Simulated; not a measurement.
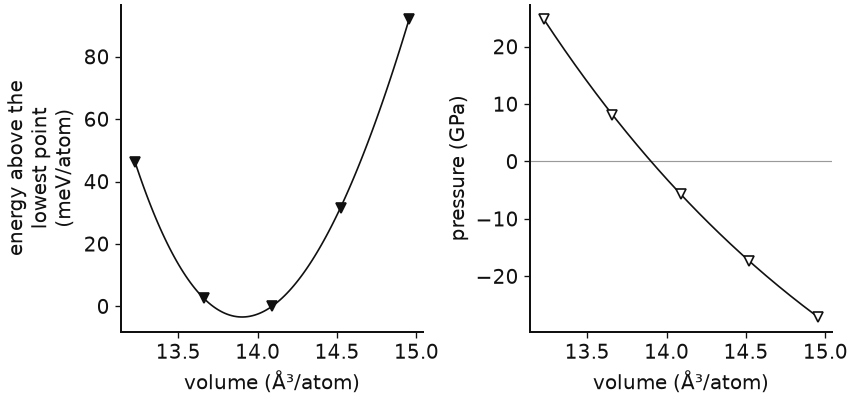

The picture above shows the energy above the lowest point and pressure against volume for Os, space group Fm-3m (No. 225) (one of a set of cubic test structures, which need not be the stable phase).

Computed with a development build: equation of state of a cubic crystal from periodic Kohn-Sham density functional theory without spin, third-order Birch-Murnaghan fit to the free energies; pressure corrected for the finite basis. Level: HSE06.

structure type fcc; atoms in cell 1; space group number 225; lattice centring face-centred primitive; k mesh 6×6×6; occupation method Fermi–Dirac; occupation width 0.1 eV; wave cutoff 700 eV; datasets hard PAW; density tolerance 1e-10 eV; bands 19; density cutoff ratio 4; search for lower states default; exchange singularity regularized.

Give the values behind the plot as a table.

```csv
volume (Å³/atom),energy above the lowest point (meV/atom),pressure (GPa)
13.23,46.2,24.7
13.66,2.6,8.1
14.09,0.0,-5.8
14.52,31.6,-17.4
14.95,91.9,-27.1
```

Limits of the calculation: coarse k-mesh, values are not converged in k; cubic model structure, not the ambient form; pseudopotentials made with PBE, not this functional.
